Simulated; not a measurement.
# CoGe2: what the fields show

The calculation's input:

```
crystal:
  lattice:
    - [3.025581309, 0.0, 0.0]
    - [-1.5127906545, 2.6202302748, 0.0]
    - [0.0, 0.0, 5.6093404007]
  atoms:
    - { symbol: Co, position: [0.0, 0.0, 0.0], spin: 3.0 }
    - { symbol: Ge, position: [0.6666666667, 0.3333333333, 0.7013552806] }
    - { symbol: Ge, position: [0.3333333333, 0.6666666667, 0.2986447194] }
basis:
  ecutwfc: 500
kpoints:
  mp_grid: { grid: [18, 18, 8] }
  band_path:
    path:
      - [[0.0, 0.0, 0.0], [0.5, 0.0, 0.0], [0.33333333, 0.33333333, 0.0], [0.0, 0.0, 0.0], [0.0, 0.0, 0.5], [0.5, 0.0, 0.5], [0.33333333, 0.33333333, 0.5], [0.0, 0.0, 0.5]]
      - [[0.5, 0.0, 0.5], [0.5, 0.0, 0.0]]
      - [[0.33333333, 0.33333333, 0.5], [0.33333333, 0.33333333, 0.0]]
    npoints: 14
hamiltonian:
  xc: r2scan
scf:
  occupations: { method: gaussian, width: 0.1 }
  n_extra_bands: 7
output:
  forces: true
  stress: true
  eigenvalues: true
  populations: true
  dos: { projected: true, de: 0.02, nscf_kmesh: { grid: [22, 22, 10] } }
  bader: true
  write_density: true
  write_potential: true
  elf: true
  volumetric_format: npy
magnetization:
  spin_polarized: true
```

Launched as:

```sh
dft run input.yaml --threads 1 --pin off --max-ram 2560MiB --backend cpu --events-out ev --progress --plain --runs-dir out
```

Below, planes, directions and counts refer to the conventional cell (a = 3.03 Å, b = 3.03 Å, c = 5.61 Å, α = 90.00°, β = 90.00°, γ = 120.00°).

Space group P-3m1; a structure generated by program, which may or may not match a known phase; computed pressure about −2 GPa in this cell; the program warned that a lower state may break the symmetry; spin-polarised.

Computed with DFT r2SCAN, scalar-relativistic, plane waves, PAW.

In a PAW calculation such maps are meaningful between the atoms, not at the nuclei.

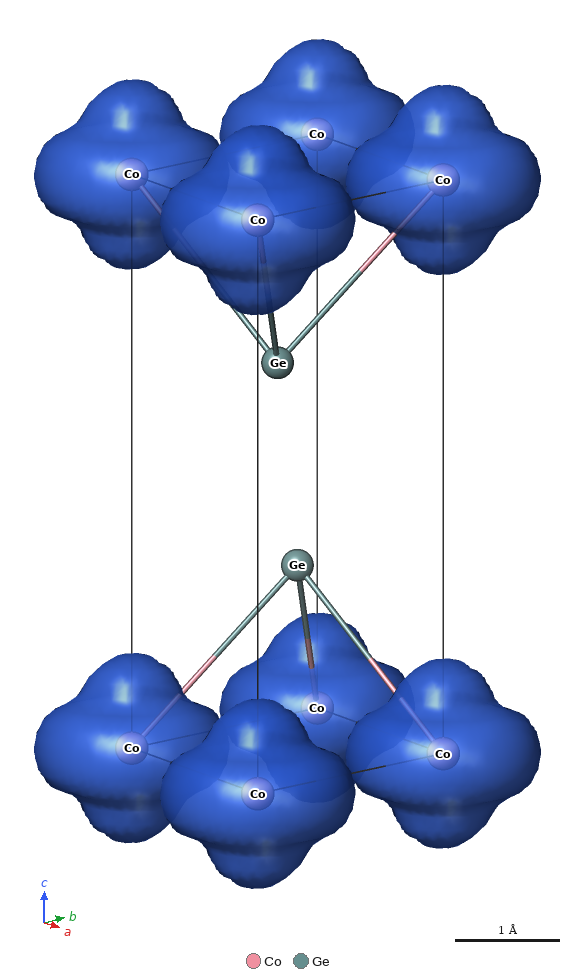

Figure 1. Isosurface of the magnetisation density (up minus down) at +0.05 e/Å³ (blue), seen slightly off an axis. Sticks mark near contacts.

Q: Describe the spin distribution.

A: The spin density sits on Co: +1.0 μB in one cell of 3 atoms: parallel moments, as they must be, since the calculation's own cell holds one magnetic site. The cell of the calculation (3 atoms) carries 0.9 μB of net spin moment.

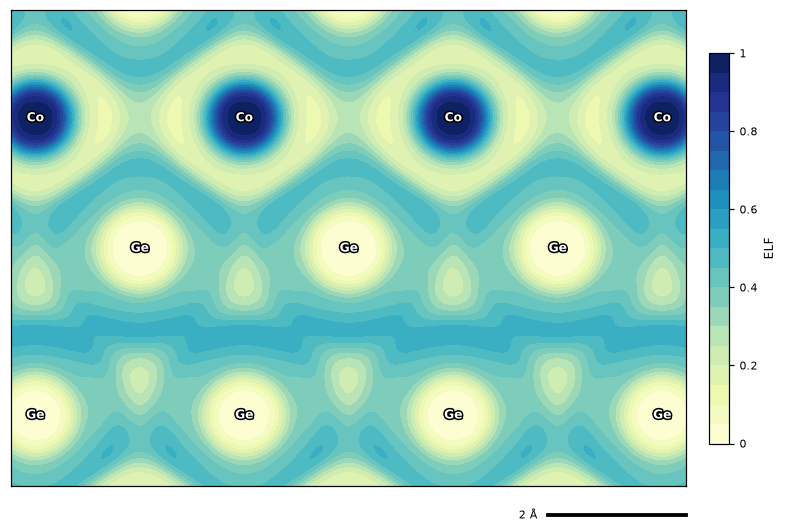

Figure 2. Electron localisation function on the (101̄) plane of the conventional cell.

Q: Describe what can be read from this map.

A: Atoms in the plane: Co and Ge.
Co–Ge (2.42 Å): the ELF is about 0.40 at the midpoint.
The features right at Co lie inside the PAW spheres, where the map follows smoothed inner orbitals and isn't to be read closely.

Q: Does the calculation make it a metal, or give it a gap?

A: It has no gap at the Fermi level at this level of theory.

Q: Which way does charge flow, and how much by Bader's partition?

A: Very little charge moves. Bader charges: Co −0.09 and Ge +0.05 e.

The r2SCAN single point behind this (3 atoms in its input) took 2.8 min of wall time on one thread of AMD EPYC 9R45 (Zen 5), with a peak memory of 1.7 GiB. The host was shared, so the time is rough. The program was a development build.
